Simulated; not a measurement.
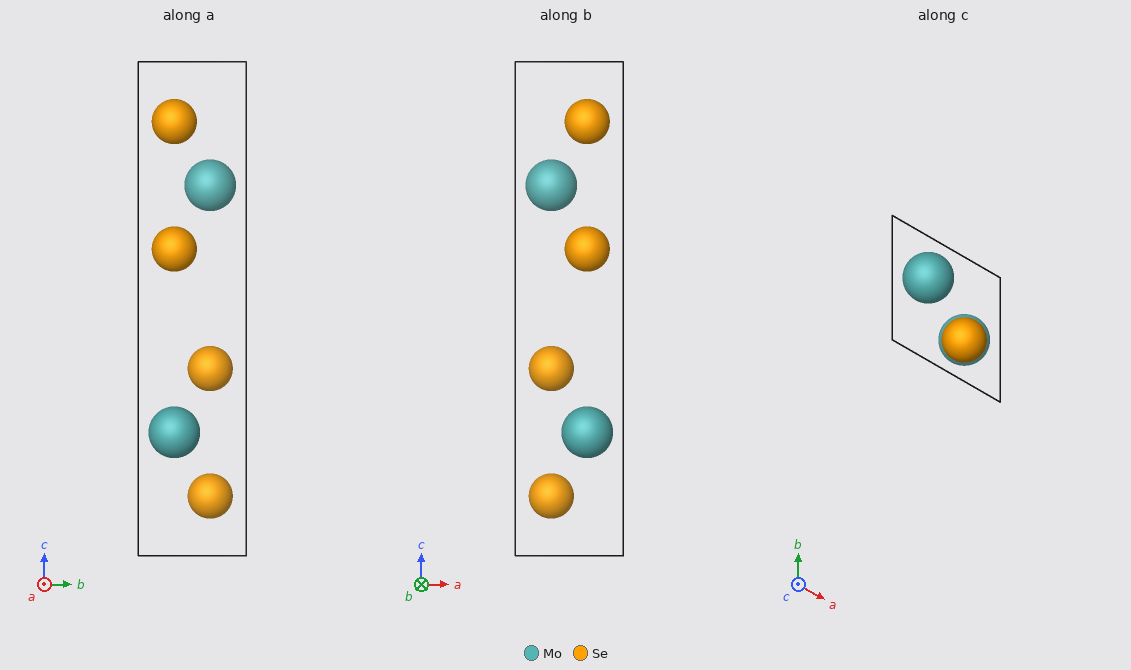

This spheres-only model is shown along the a axis, along the b axis and along the c axis. One conventional unit cell is framed, with atoms on its boundary repeated.

Lattice parameters: a = 3.3170 Å, b = 3.3170 Å, c = 13.1744 Å, α = 90.000°, β = 90.000°, γ = 120.000°.

> Put the structure into a CIF in P1 with every atom of the cell, with free fractional coordinates to two decimals.

```cif
data_structure
_symmetry_space_group_name_H-M 'P 1'
_symmetry_Int_Tables_number 1
_cell_length_a 3.3170
_cell_length_b 3.3170
_cell_length_c 13.1744
_cell_angle_alpha 90.000
_cell_angle_beta 90.000
_cell_angle_gamma 120.000
_cell_volume 125.53
loop_
_atom_site_label
_atom_site_type_symbol
_atom_site_fract_x
_atom_site_fract_y
_atom_site_fract_z
_atom_site_occupancy
Mo1 Mo 0.3333 0.6667 0.75 1
Mo2 Mo 0.6667 0.3333 0.25 1
Se1 Se 0.3333 0.6667 0.12 1
Se2 Se 0.6667 0.3333 0.62 1
Se3 Se 0.3333 0.6667 0.38 1
Se4 Se 0.6667 0.3333 0.88 1
```

Provenance: a generated cell, made by putting these elements into a known structure type (the compound may or may not exist in this form); not relaxed. It went into a calculation with the program.

The run behind this (6 atoms in its input) took 44 s of wall time on one thread (processor not recorded). The program was a development build.
